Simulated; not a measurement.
System: rocksalt LiBr, space group Fm-3m, 2 atoms in the primitive cell, relaxed with r2SCAN; unstrained, cubic a = 5.479 Å. The cell is sheared in the xy plane (engineering strain); symmetry fixes the atoms. Points keep the names of the unstrained cell; those that the strain makes unlike carry their directions on the cubic axes x, y, z. Computed with an electronic-structure code: r2SCAN, built-in PAW set, no spin polarisation, no spin-orbit coupling, 8×8×8 k mesh, 500 eV cutoff, fixed occupations.

At 0 % the lowest conduction levels at the points plotted lie 5.88 eV (Γ), 6.42 eV (L [1−1−1]/[1−11]) and 6.42 eV (L [11−1]/[111]) above the valence top at Γ.

How does each level move from −4 % to +4.81 %?

Γ goes from 5.74 through a maximum of 5.88 eV near 0 % to 5.70 eV, L [1−1−1]/[1−11] goes from 6.37 through a maximum of 6.42 eV near 0 % to 6.13 eV and L [11−1]/[111] goes from 6.18 through a maximum of 6.42 eV near 0 % to 6.36 eV. Unstrained, the L points are equivalent. At +4.81 % the lowest conduction level is 6.13 eV at L [1−1−1]/[1−11] and 6.36 eV at L [11−1]/[111] above the valence top, a splitting of 0.23 eV, or 47 meV for each 1 % of strain on average. The lowest is the one at Γ, over the whole range, so among these points the gap stays direct.

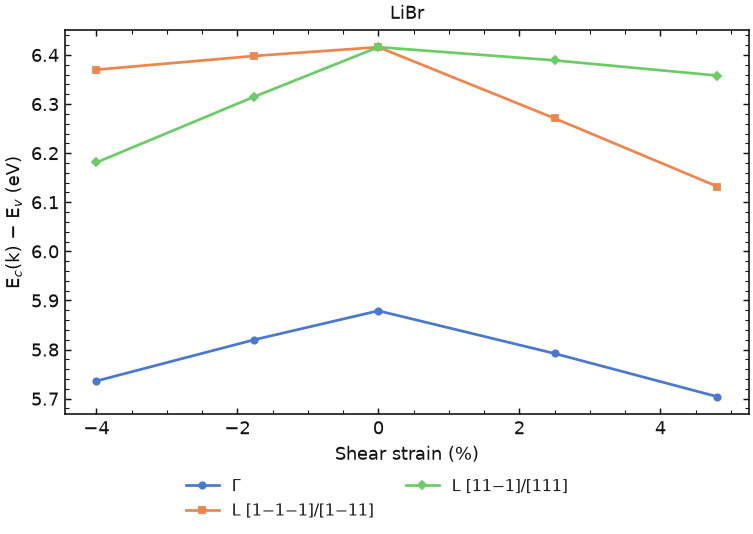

Lowest conduction level at each named k point, counted from the valence-band top at Γ.

```csv
strain,Γ (eV),L [1−1−1]/[1−11] (eV),L [11−1]/[111] (eV)
−4 %,5.74,6.37,6.18
−1.76 %,5.82,6.40,6.32
0 %,5.88,6.42,6.42
+2.5 %,5.79,6.27,6.39
+4.81 %,5.70,6.13,6.36
```

The strain splits the threefold valence top at Γ, and levels count from its highest part. Spin-orbit coupling is left out, which matters for Br. The PAW data sets were made with another functional. LDA, GGA and most meta-GGA functionals understate gaps.

Time and hardware: 5 timed runs behind this (r2SCAN single point; inputs of 2 atoms) needed 2 to 7.2 s of wall time each (median 2.1 s), on 2 to 4 threads of Arm Neoverse V1 or Intel Xeon Platinum 8259CL (Skylake/Cascade Lake), where recorded. Some hosts were shared with other jobs. The program was a development build.
